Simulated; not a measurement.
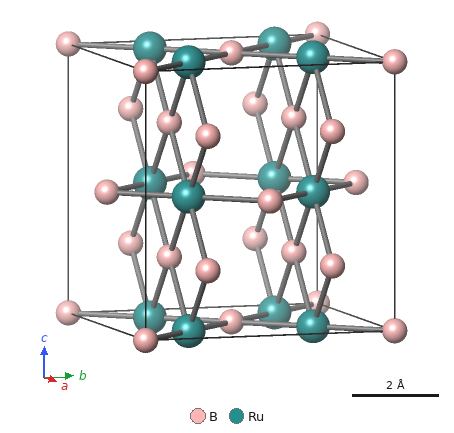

The figure gives a ball-and-stick picture of the atoms, viewed slightly off an axis. The conventional unit cell is drawn as a box. Cell: a = 5.76 Å, b = 6.11 Å, c = 6.31 Å, α = 90.00°, β = 90.00°, γ = 90.00°.

The structure was taken from a random cell made by a generator, so it need not be a real form of the compound. Earlier steps of the study may have refined or changed the cell and positions. It was run through an electronic-structure code as a DFT input.

### Characterise what is shown.

Chemical formula B$_{3}$Ru$_{2}$. Symmetry: Fmmm (No. 69), face-centred orthorhombic lattice. In the cell are 12 B, 8 Ru, which makes 4 formula units. Around each B lie four Ru in a distorted square planar arrangement at about 2.1 Å. Each Ru is bonded to six B at about 2.1 Å. Some metal-metal contacts may not be counted. The bonds build a three-dimensional framework.

Calculation details: DFT PBE, scalar-relativistic, plane waves, PAW; an energy cutoff of 420 eV, k-points about 0.15 Å⁻¹ apart, Gaussian smearing of 0.1 eV, no spin polarisation.

### Metal or not?

No gap: in this calculation bands cross the Fermi level.

### What does a Bader analysis give?

B -0.03 e; Ru +0.04 e.

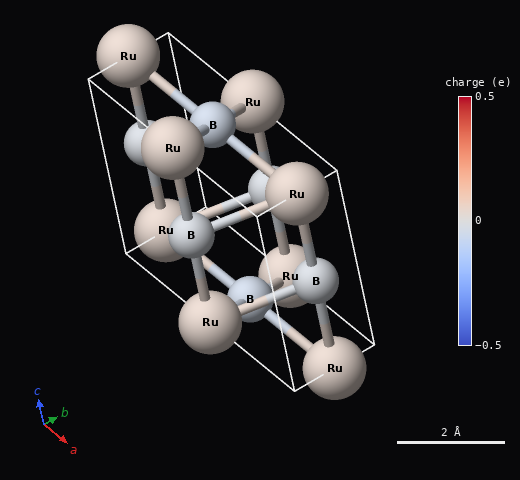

The atoms coloured by those charges. The run's cell of 5 atoms is drawn in a reduced setting, so axes and origin can differ from the first picture.

### Is the structure in equilibrium?

Yes. All forces vanish to within 0.01 eV/Å. The pressure is 0.0 GPa, close to zero.

Cost: the PBE single point behind this (5 atoms in its input) took 70 s of wall time on one thread of Intel Xeon 6975P-C (Granite Rapids), with a peak memory of 0.86 GiB. The command was `dft run input.yaml --threads 1 --pin off --max-ram 2560MiB --backend cpu --events-out ev --progress --plain --runs-dir out`. The host was shared, so the time is rough. The program was a development build.
